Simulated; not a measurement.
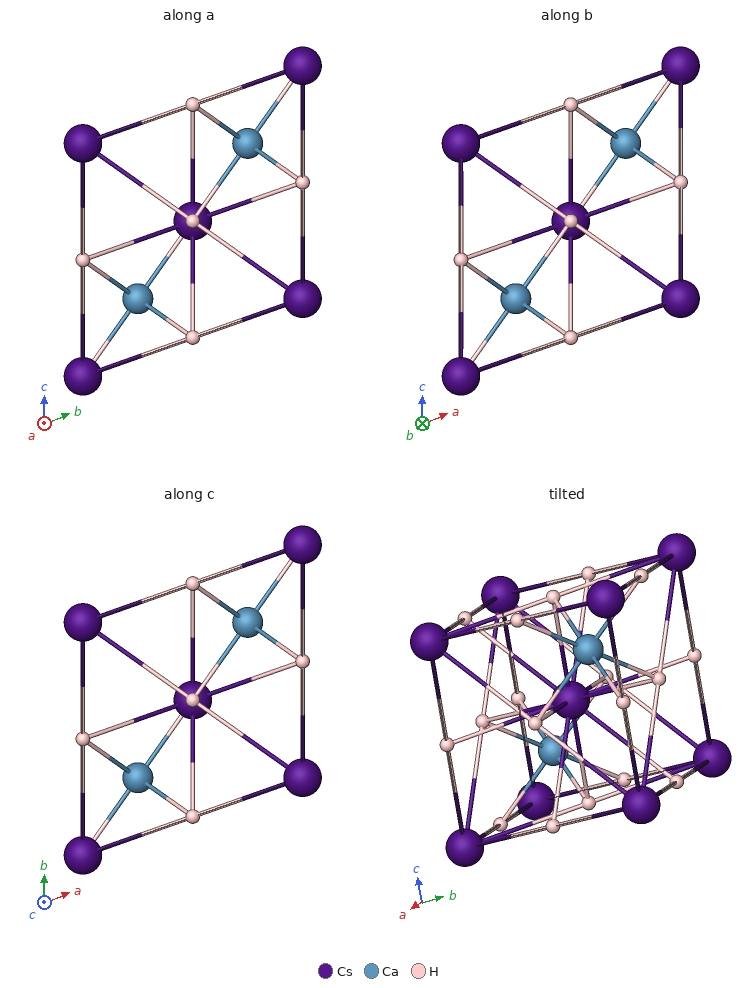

This ball-and-stick model is shown along the a axis, along the b axis, along the c axis and slightly off an axis. The edges of the unit cell are marked.

Lattice parameters: a = 6.536 Å, b = 6.536 Å, c = 6.536 Å, α = 60.01°, β = 60.01°, γ = 60.01°. Put a along x and b in the xy plane.

**Turn the picture into a POSCAR file.**

```
Cs Ca H
1.0
     6.536    0.000    0.000
     3.267    5.661    0.000
     3.267    1.886    5.337
Cs Ca H
2 2 6
Direct
  0.0000 0.0000 0.0000
  0.5000 0.5000 0.5000
  0.7500 0.7500 0.7500
  0.2500 0.2500 0.2500
  0.4997 0.5003 0.0000
  0.5003 0.0000 0.4997
  0.0003 0.9997 0.5000
  0.5000 0.0003 0.9997
  0.9997 0.5000 0.0003
  0.0000 0.4997 0.5003
```

The initial geometry was a textbook structure type filled with these elements (whether it is the usual form wasn't checked). The structure drawn was relaxed with the program, DFT PBE, scalar-relativistic, plane waves, PAW.

Run time: the PBE cell relaxation behind this (10 atoms in its input) took 22 s (wall time) on one thread of Arm Neoverse V2, with a peak memory of 0.51 GiB. The host was shared with other jobs. The program was a development build.
